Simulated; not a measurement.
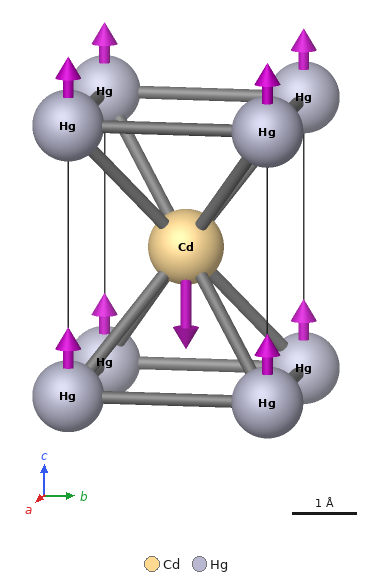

One vibrational mode of a crystal of CdHg (a generated structure) at the zone centre. The purple arrows are the displacements of the atoms (eigenvector over the root of the mass), of arbitrary overall length and sign. Style: ball-and-stick. Shown: the cell of the calculation, slightly off an axis.

Method: DFT PBEsol, scalar-relativistic, plane waves, PAW.

Input
```yaml
crystal:
  lattice:
    - [3.1719846704, 0.0, 0.0]
    - [0.0, 3.1719846704, 0.0]
    - [0.0, 0.0, 4.3056807722]
  atoms:
    - { symbol: Cd, position: [0.5, 0.5, 0.5] }
    - { symbol: Hg, position: [0.0, 0.0, 0.0] }
basis:
  ecutwfc: 420
kpoints:
  mp_grid: { grid: [14, 14, 10] }
hamiltonian:
  xc: pbesol
scf:
  occupations: { method: fermi_dirac, width: 0.15 }
output:
  eigenvalues: true
phonons:
  method: dfpt
  eigenvectors: true
```

The frequencies depend somewhat on the k-mesh and the smearing.

> What mode is this, and where does it lie in the spectrum?

This is the A₂u mode at 13.0 meV, the highest optical level, infrared-active by symmetry. The Cd sublattice moves against the Hg sublattice, along c; the kinetic energy is shared as Cd 64 %, Hg 36 %. The crystal is a metal, so free carriers screen the infrared response.

Timing: the PBEsol phonon run behind this took 2 min of wall time on one thread (processor not recorded). The program was a development build.
